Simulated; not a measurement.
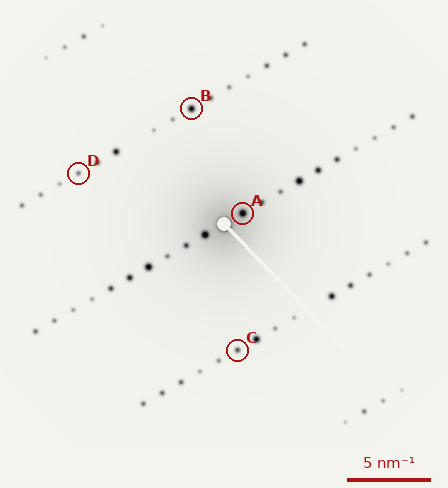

Kinematic zone-axis pattern, calculated for 100 keV electrons with B = 0.8 Å². The zone axis points towards the electron source and the pattern is seen from the source side.

The sample is KNdSe2, space group R-3m (No. 166), a = 4.36 Å, c = 22.95 Å (hexagonal axes). Structure: the geometry relaxed with DFT PBE, scalar-relativistic, plane waves, PAW; the starting structure was generated, so it need not be a known form of this composition.

Spot A is indexed 0 0 -3 and spot B -1 3 -4.

> Give hkl for C, D.

C = −A − B = 1 -3 7 (d = 1.309 Å). D = −6A + B = -1 3 14 (d = 1.077 Å).

> Find the zone axis.

The cross product of A and B is parallel to [310]; every spot obeys hu + kv + lw = 0.

Timing: the PBE cell relaxation behind this (4 atoms in its input) needed 6.7 min of wall time on 2 threads (processor not recorded). The program was a development build.
